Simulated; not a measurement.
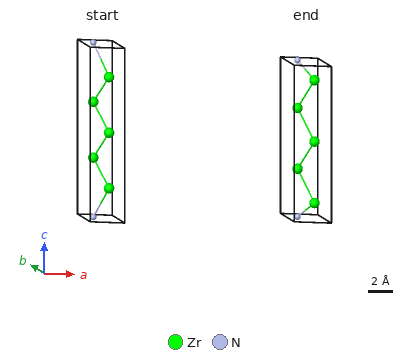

The structure of a crystal of Zr5N (a generated structure, set up in P-6m2) (coarse preliminary run) before (left) and after (right) a relaxation, at one scale.

The picture is a ball-and-stick view of the cell of the calculation, seen slightly off an axis.

Level of theory: DFT PBE, scalar-relativistic, plane waves, PAW. Settings: plane-wave cutoff 420 eV; k-point mesh 6 × 6 × 1; occupations gaussian; smearing width 0.1 eV; no spin polarisation; cell and atoms relaxed; force threshold 0.04 eV/Å; at most 70 steps.

**Summarise the run.**

The largest moves relative to the cell, 1.01 Å, are those of Zr atoms. N stays in place. The volume changes by +3.8 %, with a = b 2.951 → 3.176 Å (+7.6 %), c 15.145 → 13.577 Å (−10.4 %). Among the contacts that change: Zr–Zr 5.500 → 2.919 Å, N–Zr 3.235 → 2.344 Å, Zr–Zr 2.945 → 3.257 Å, Zr–Zr 2.960 → 3.212 Å. New near contacts form: Zr–Zr (5.50 → 2.92 Å). The space group stays P-6m2 (No. 187). The energy falls by 1510 meV per atom in 8 accepted moves (9 points after the start). The largest force component goes from 3.7 to 0.022 eV/Å. Pressure: 16.25 GPa at the start and 0.07 GPa at the end. At 1 point the geometry stayed and the basis and grid were re-selected for the new cell (energy shift of 2.3 meV per atom at most each time). The run took 29 s on 1 thread of Intel(R) Xeon(R) Platinum 8375C CPU @ 2.90GHz (Ice Lake), on a shared host, peak memory 0.41 GiB.
